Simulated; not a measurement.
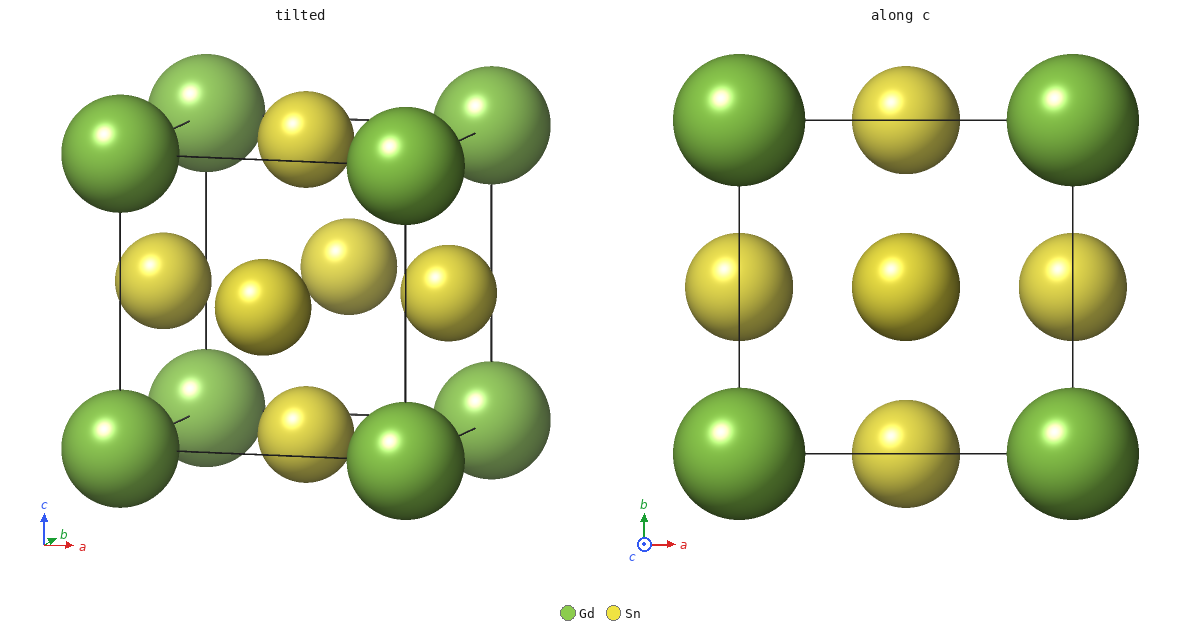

A spheres-only picture of a crystal structure, seen slightly off an axis and along the c axis. The frame is the conventional unit cell; atoms at its boundary are shown with their periodic copies.

GdSn$_{3}$, Cu₃Au (L1₂) type, space group Pm-3m (No. 221), a = 4.732 Å, b = 4.732 Å, c = 4.732 Å, α = 90.00°, β = 90.00°, γ = 90.00°. The structure was taken from a structure type known for this compound. Earlier steps of the study, as a rule a relaxation of our own, may have changed the cell and positions, so they can lie some per cent off the listed ones. The program was used for an electronic-structure calculation on it.

This one geometry was computed with an electronic-structure code (DFT, plane waves, PAW) at three levels of theory: PBEsol, PBE and LDA.

**Which level gives the highest pressure at this volume, and what does that say about its equilibrium volume?**

Highest: PBE (0.0 GPa), which points to the largest equilibrium volume. Lowest, with the smallest volume: LDA (-4.8 GPa). Levels within 0.5 GPa of each other can't be told apart.

**How does the band gap change with the level of theory?**

All levels give a metal.

**Collect the results in a table.**

| level | cutoff (eV) | k-mesh of the run's cell | gap (eV) | pressure (GPa) | absolute moment (μB/atom) |
| --- | --- | --- | --- | --- | --- |
| PBEsol | 420 | 8×8×4 | metal | -3.1 | 1.78 |
| PBE | 420 | 8×8×4 | metal | 0.0 | 1.78 |
| LDA | 420 | 8×8×4 | metal | -4.8 | 1.77 |

Gaps are taken on the k-mesh, the band path or extra points of each run.

Run times: 3 timed runs behind this (inputs of 8 atoms) took 50 s to 4.7 min of wall time each, on 2 threads of Arm Neoverse V2. Among them: PBEsol single point, 50 s; LDA single point, 64 s. Launch command: `dft run input.yaml --threads 2 --pin off --max-ram 2662MiB --backend cpu --events-out ev --progress --plain --runs-dir out`. Each time covers all that its run computed. The hosts were shared, and the program was a development build.
